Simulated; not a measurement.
System: Cu.

Input

```
crystal:
  lattice:
    - [2.2949379888, 0.0, 0.0]
    - [0.0, 2.2949379888, 0.0]
    - [0.0, 0.0, 2.2949379888]
  atoms:
    - { symbol: Cu, position: [0.0, 0.0, 0.0] }
hamiltonian:
  xc: pbesol
  pseudopotentials:
    kind: paw
    paw:
      Cu: "pseudopotentials/Cu.paw"
basis:
  ecutwfc: 420
  fft_grid_basis: typed
kpoints:
  mp_grid: { grid: [15, 15, 15], shift: [0, 0, 0] }
magnetization:
  spin_polarized: false
scf:
  occupations: { method: fermi_dirac, width: 0.1 }
  lower_state_search: "off"
output:
  stress: true
  write_density: true
  write_potential: true
  elf: true
  volumetric_format: npy
```

Below, planes, directions and counts refer to the conventional cell (a = 2.29 Å, b = 2.29 Å, c = 2.29 Å, α = 90.00°, β = 90.00°, γ = 90.00°).

Space group Pm-3m; set up as Cu, simple cubic; a generated structure, not necessarily the stable one; changed on purpose from its base cell (volume × 0.92); computed pressure about 13 GPa in this cell; computed without spin polarisation.

All numbers below come from DFT, PBEsol, plane waves (420 eV) with PAW, scalar-relativistic.

Q: Predict the valence pseudo-density and electron localisation function between the atoms.

A: Cu–Cu (2.29 Å): ρ is about 0.38 e/Å³ halfway; the ELF is about 0.20 at the midpoint (no shared electron pair shows on this line).

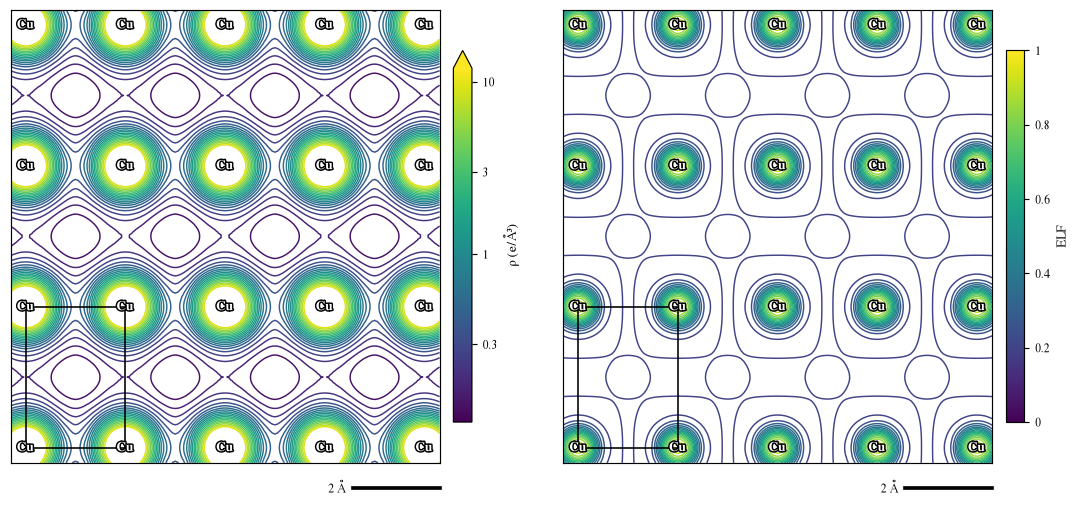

Computed valence pseudo-density and electron localisation function on the (011) plane of the conventional cell, in this order. 

The PBEsol equation of state behind this needed 0.88 s (wall time) on 2 threads (processor not recorded). The program was a development build.
